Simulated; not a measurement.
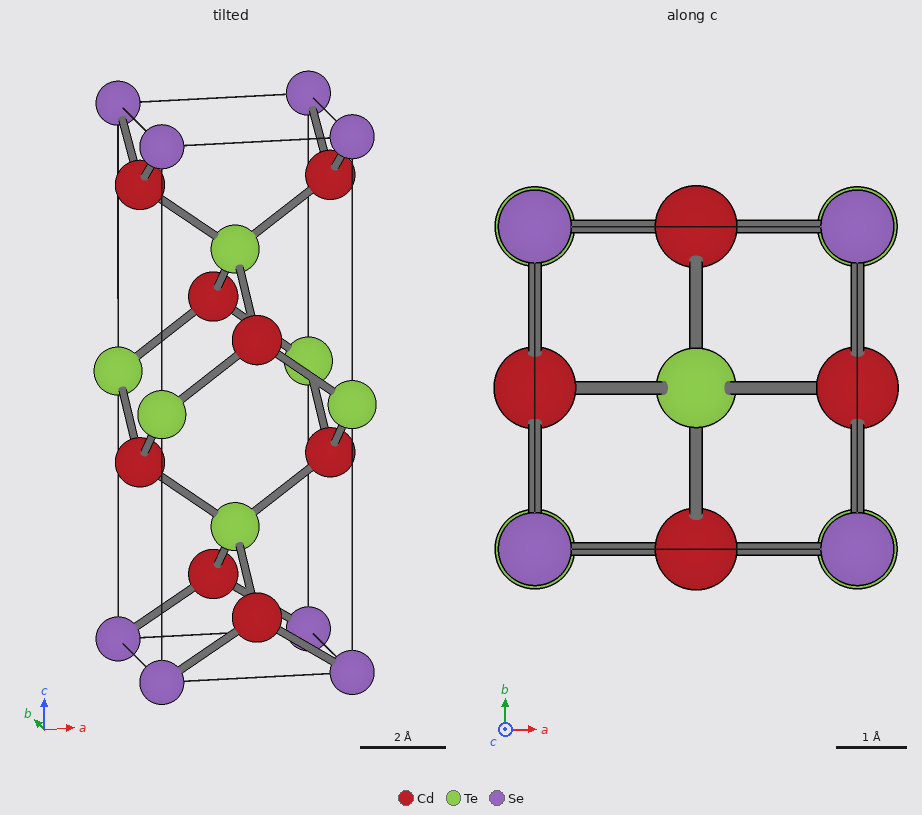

Ball-and-stick drawing of the structure, looking slightly off an axis and along the c axis. The conventional unit cell is drawn as a box.

Cd$_{4}$Te$_{3}$Se, space group P-4m2 (No. 115), a = 4.611 Å, b = 4.611 Å, c = 12.992 Å, α = 90.00°, β = 90.00°, γ = 90.00°. The initial geometry was a structure type filled with these elements by a generator (whether the compound takes this form wasn't checked). Earlier steps of the study may have refined or changed the cell and positions. The program was used for an electronic-structure calculation on it.

This one geometry was computed with an electronic-structure code (DFT, plane waves, PAW) at three levels of theory: PBE, r2SCAN and LDA.

### Which level gives the highest pressure at this volume, and what does that say about its equilibrium volume?

Highest: PBE (0.0 GPa), which points to the largest equilibrium volume. Lowest, with the smallest volume: LDA (-3.7 GPa). Levels within 0.5 GPa of each other can't be told apart.

### How does the band gap change with the level of theory?

LDA: a gap of 0.23 eV, direct; PBE: a gap of 0.48 eV, direct; r2SCAN: a gap of 0.96 eV, direct.

### Collect the results in a table.

| level | cutoff (eV) | k-mesh of the run's cell | gap (eV) | pressure (GPa) |
| --- | --- | --- | --- | --- |
| PBE | 420 | 8×8×4 | 0.48 | 0.0 |
| r2SCAN | 500 | 8×8×4 | 0.96 | -1.1 |
| LDA | 420 | 8×8×4 | 0.23 | -3.7 |

Gaps are taken on the k-mesh, the band path or extra points of each run.

Wall times with 8 atoms in the input: LDA single point, 6.7 min; PBE single point, 6.9 min; r2SCAN single point, 11 min. They ran on one thread of Intel Xeon Platinum 8488C (Sapphire Rapids). Launch command: `dft run input.yaml --threads 1 --pin off --max-ram 2560MiB --backend cpu --events-out ev --progress --plain --runs-dir out`. This isn't a like-for-like benchmark. The hosts were shared, so the times are rough. The program was a development build.
